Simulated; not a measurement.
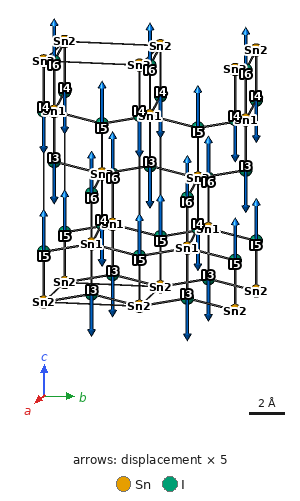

This is a relaxation of a crystal of SnI2 (built on the anatase type). The starting structure is drawn; blue arrows show the displacements (the part carried along by the change of the cell is left out), 5 times their true length.

The picture is a ball-and-stick view of the conventional cell (2 times the calculation's cell), repeated 1 × 2 × 1 with one cell outlined, seen slightly off an axis. Lengths and directions refer to the drawn axes.

The calculation used DFT, PBEsol, plane waves, PAW.

Input file:
```yaml
crystal:
  lattice:
    - [-2.8199743, 2.8199743, 7.078135493]
    - [2.8199743, -2.8199743, 7.078135493]
    - [2.8199743, 2.8199743, -7.078135493]
  atoms:
    - { symbol: Sn, position: [0.75, 0.25, 0.5] }
    - { symbol: Sn, position: [0.0, 0.0, 0.0] }
    - { symbol: I, position: [0.542, 0.042, 0.5] }
    - { symbol: I, position: [0.792, 0.792, 0.0] }
    - { symbol: I, position: [0.208, 0.208, 0.0] }
    - { symbol: I, position: [0.958, 0.458, 0.5] }
kpoints:
  mp_grid: { grid: [6, 6, 6] }
hamiltonian:
  xc: pbesol
scf:
  occupations: { method: fermi_dirac, width: 0.03 }
relax:
  f_tol: 0.01
  cell: {}
  max_steps: 120
```

Command:
```bash
dft run input.yaml --threads 2 --pin off --max-ram 2211MiB --backend cpu --events-out ev --progress --plain --runs-dir out
```

Atoms of which element are displaced furthest, and by how much?

Answer. Iodine: up to 0.51 Å, against 0.00 Å for tin.

What did the optimiser do to the structure, and how much energy did it gain?

Answer. The largest moves relative to the cell, 0.51 Å, are those of I3, I4, I5 and I6. I4 goes along −c. Sn stays in place. The volume changes by +9.5 %, with a = b 5.640 → 6.247 Å (+10.8 %), c 14.156 → 12.639 Å (−10.7 %). Some distances before and after: Sn1–I4 2.882 → 3.124 Å, Sn1–I3 2.945 → 3.136 Å. Bond angles that change, for instance: I3–Sn2–I3 156.2° → 179.1°, Sn2–I6–Sn2 156.2° → 179.1°, Sn1–I6–Sn2 101.9° → 90.4°. The space group stays I4_1/amd (No. 141). Over 8 accepted moves (10 points after the start) the energy falls by 271 meV per atom. The largest force component goes from 0.77 to 0.00022 eV/Å. The pressure goes from 9.19 to 0.01 GPa. The SCF was repeated twice at an unchanged geometry on a basis and grid sized afresh for the cell, which shifted the energy by 1.1 meV per atom at most. Cost: 62 s on 2 threads of Intel(R) Xeon(R) 6975P-C (Granite Rapids), on a shared host, peak memory 0.79 GiB.
